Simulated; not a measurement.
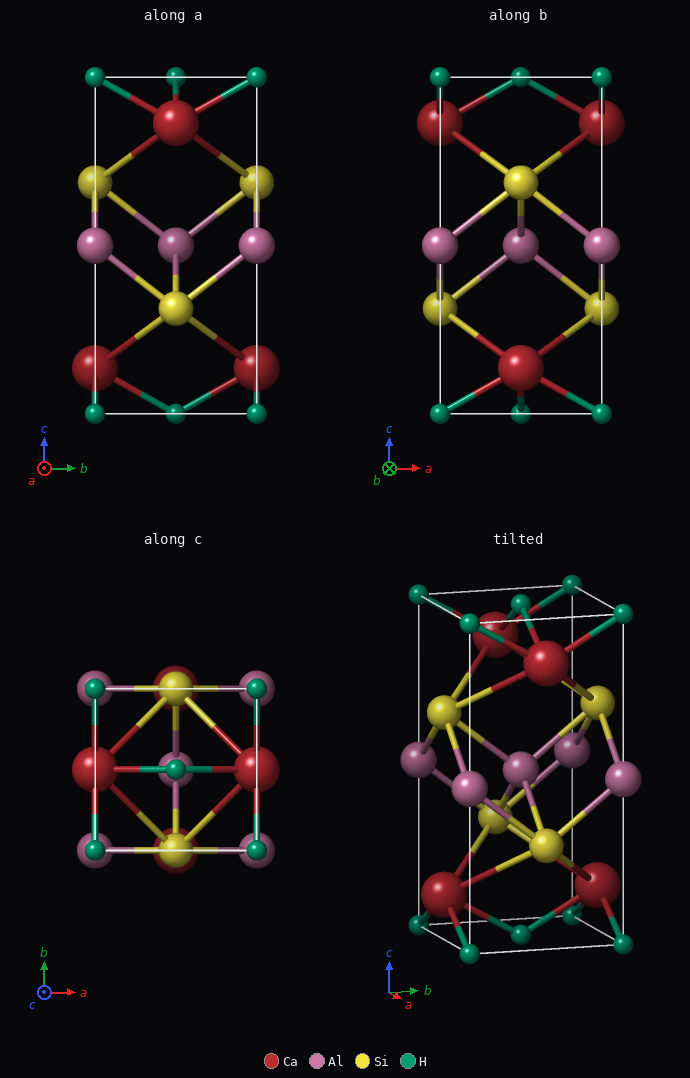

Shown here is a ball-and-stick view of the crystal, taken along the a axis, along the b axis, along the c axis and slightly off an axis. The edges of the conventional unit cell are marked.

Lattice parameters: a = 4.025 Å, b = 4.025 Å, c = 8.375 Å, α = 90.00°, β = 90.00°, γ = 90.00°.

Reconstruct the structure as a table of Wyckoff sites, with free fractional coordinates to two decimals.

Answer. Space group P4/nmm:1 (No. 129).
```
atom  site     x     y     z
  Ca    2c  0.50  0.00  0.14
  Al    2b  0.00  0.00  0.50
  Si    2c  0.50  0.00  0.69
   H    2a  0.00  0.00  0.00
```

Starting structure: a structure type filled with these elements by a generator (whether the compound takes this form wasn't checked). What is shown is the relaxed result from the program, DFT PBE, scalar-relativistic, plane waves, PAW.

Time and hardware: the PBE cell relaxation behind this (8 atoms in its input) took 99 s (wall time) on one thread of Arm Neoverse V2, with a peak memory of 0.54 GiB. The host was shared, and the program was a development build.
